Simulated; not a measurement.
AlIr

```
Al Ir
1.0
     3.89151    0.00000    0.00000
     0.00000    3.89151    0.00000
     0.00000    0.00000    6.17381
Al Ir
3 3
Direct
  0.50000 0.00000 0.51602
  0.00000 0.50000 0.51602
  0.50000 0.50000 0.86046
  0.00000 0.00000 0.78349
  0.50000 0.00000 0.12385
  0.00000 0.50000 0.12385
```

Space group P4mm; a structure generated by program, which may or may not match a known phase; computed without spin polarisation.

Method: DFT PBE, scalar-relativistic, plane waves, PAW.

Question: What will maps of the valence pseudo-density and electron localisation function show?

Answer: Al–Ir (2.42 Å): ρ is about 0.59 e/Å³ halfway; the ELF is about 0.60 at the midpoint.
Al–Al (2.75 Å): the density is about 0.21 e/Å³ at the midpoint; the ELF peaks at about 0.60 between the atoms.
Ir–Ir (2.75 Å): the density is about 0.42 e/Å³ at the midpoint; the ELF is about 0.35 at the midpoint.

Question: Metal or insulator at this level of theory?

Answer: It has no gap at the Fermi level in this calculation.

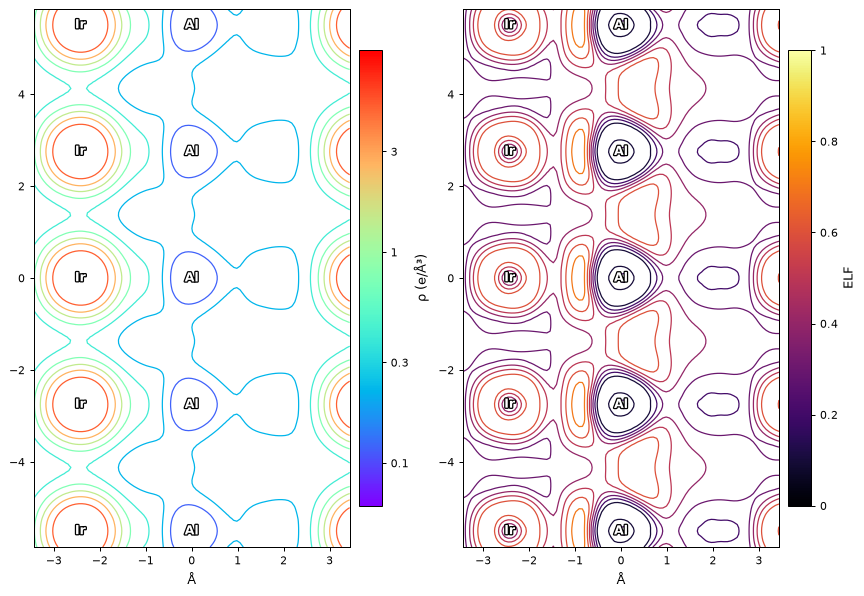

Computed valence pseudo-density and electron localisation function on the (110) plane of the conventional cell, in this order. 

In a PAW calculation such maps are meaningful between the atoms, not at the nuclei.

Cost: the PBE cell relaxation behind this (6 atoms in its input) needed 4.1 min (wall time) on one thread of Intel Xeon at 2.5 GHz (Skylake/Cascade Lake), with a peak memory of 0.5 GiB. Command: `dft run input.yaml --threads 1 --pin off --max-ram 2560MiB --backend cpu --events-out ev --progress --plain --runs-dir out`. The host was shared, and the program was a development build.
